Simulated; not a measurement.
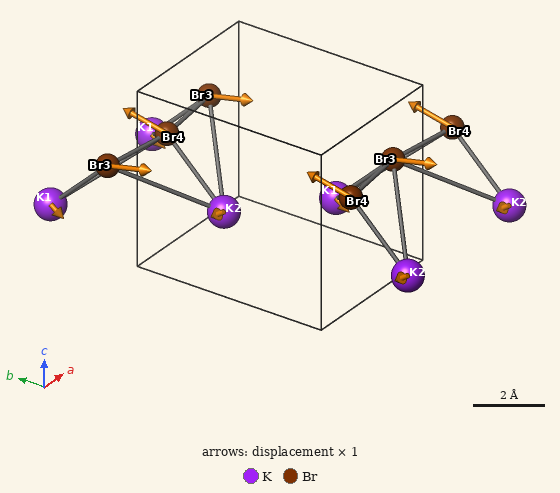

This is a relaxation of crystalline KBr (built on the random type) (coarse preliminary run). The starting structure is drawn; orange arrows show the displacements (the part carried along by the change of the cell is left out), at their true length.

Style: ball-and-stick. Shown: the cell of the calculation, from a free direction.

Case: random cell with space group Pma2 (No. 28).

Level of theory: DFT PBE, scalar-relativistic, plane waves, PAW. Set-up: plane-wave cutoff 420 eV; k-point mesh 4 × 4 × 4; occupations gaussian; smearing width 0.1 eV; no spin polarisation; cell and atoms relaxed; force threshold 0.04 eV/Å; at most 70 steps.

What did the optimiser do to the structure, and how much energy did it gain?

The largest moves relative to the cell, 1.59 Å, are those of Br3 and Br4. Br4 goes along [0 3 1]. By element the largest moves are Br 1.59 Å, K 0.58 Å. Cell: a 5.008 → 5.772 Å (+15.3 %), b 6.428 → 5.661 Å (−11.9 %), c 5.724 → 4.047 Å (−29.3 %). Volume −28.2 %. Some distances before and after: K1–Br3 5.852 → 3.481 Å, K1–Br4 5.108 → 3.529 Å, Br3–Br4 2.522 → 4.052 Å, K1–Br3 (another image) 4.829 → 3.473 Å. New near contacts form: K1–Br3 (4.30 → 3.49 Å), K1–Br3 (4.83 → 3.47 Å), K1–Br3 (5.85 → 3.48 Å), K1–Br4 (5.11 → 3.53 Å). Bond angles that change, for instance: Br4–K1–Br4 80.0° → 110.1°, K2–Br3–K2 80.0° → 110.1°, K1–Br3–K2 95.0° → 70.4°. The space group, which depends on the tolerance, stays Pma2 (No. 28). After 14 accepted moves (15 points after the start) the energy has fallen by 1581 meV per atom. Largest force component: 0.84 eV/Å at the start, 0.013 eV/Å at the end. The pressure goes from 6.94 to −0.03 GPa. At 1 point the geometry stayed and the basis and grid were re-selected for the new cell (energy shift of 0.1 meV per atom at most each time). Cost: 2.7 min on 1 thread of Arm Neoverse V1 (shared host), peak memory 0.39 GiB.
